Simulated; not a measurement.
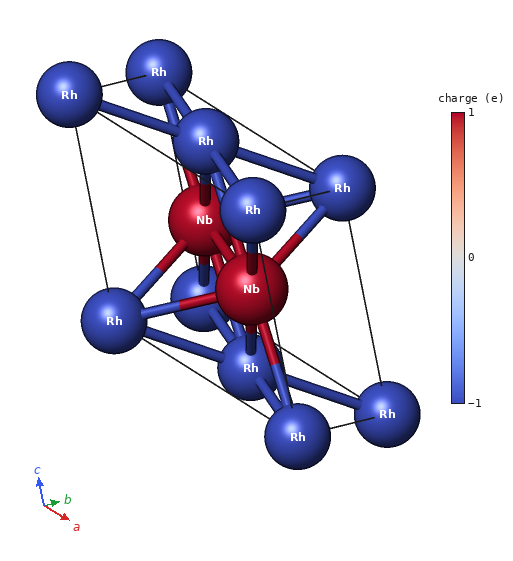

This ball-and-stick model is shown slightly off an axis. The frame is the cell (the run's own, in a reduced setting); atoms at its boundary are shown with their periodic copies. The atoms of this NbRh cell are coloured by their Bader charge.

Run with an electronic-structure code, DFT, PAW plane waves, PBE and these settings: a plane-wave cutoff of 420 eV, k-points about 0.30 Å⁻¹ apart, Gaussian smearing of 0.14 eV, collinear spins. The pressure of the cell is 19 GPa.

> Interpret the colouring.

Most positive: Nb; most negative: Rh. Charges: about Nb +1.0 e; Rh -1.0 e.

The picture shows a generated cell, made by putting these elements into a known structure type (the compound may or may not exist in this form); the geometry isn't optimised. It went into a calculation with the program.

At this level of theory the cell isn't at rest (compressed, at 19 GPa), so its distances can differ from those at equilibrium, the more so the softer the solid.

Run time: the run behind this (4 atoms in its input) needed 42 s of wall time on one thread (processor not recorded). The program was a development build.
